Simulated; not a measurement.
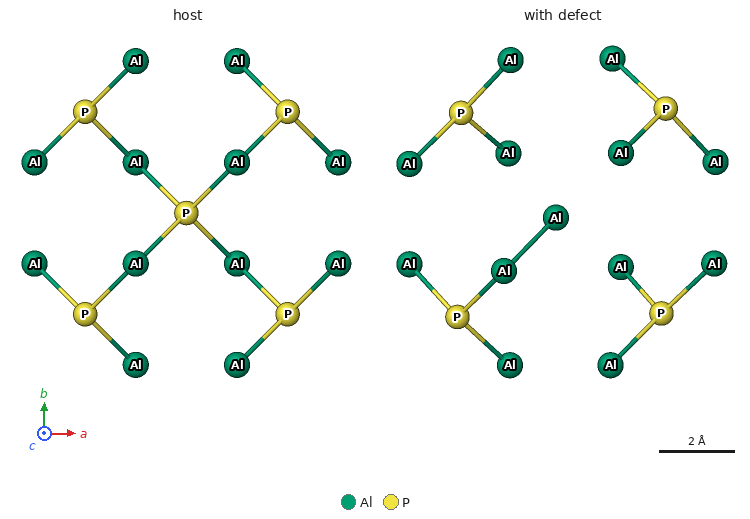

Left: perfect AlP. Right: the same region with one point defect, after relaxing the atoms in a supercell of 64 sites. A ball-and-stick model of the atoms within 4.6 Å of one point, in a slice 4.2 Å thick across the line of sight, seen along the c axis.

Theory: DFT, PBEsol, PAW, plane waves. Settings: plane-wave cutoff 420 eV; k-point mesh 1 × 1 × 1; mesh shifted by (0.25, 0.25, 0.25); no spin polarisation. Fermi-Dirac smearing of 0.01 eV. A uniform background neutralises the charged cell. The axes drawn are those of the host's conventional cell.

Question: Which defect is it?

Answer: A phosphorus atom is replaced by aluminium.

The charge state of the cell is +2.

Question: How does the lattice respond?

Answer: In the host the P atom has 4 Al at 2.37 Å; the Al atom ends with 4 Al at 2.46 to 2.82 Å. Of the host's atoms, an aluminium atom moves furthest from its site, by 0.36 Å. The Al atom itself moves about 0.24 Å from where it was put, the exact value depending on how a shift of the host is counted.

Limits of the set-up: the cell is charged, on a uniform background, and energies carry no finite-size correction.

Cost: the PBEsol relaxation behind this (64 atoms in its input) took 34 s on 7 threads of Arm Neoverse V2. Launch command: `dft run in.yaml --threads 7 --pin off --max-ram 13300MiB --runs-dir r --events-out ev --progress --plain`. The machine was shared with other jobs. The program was a development build.
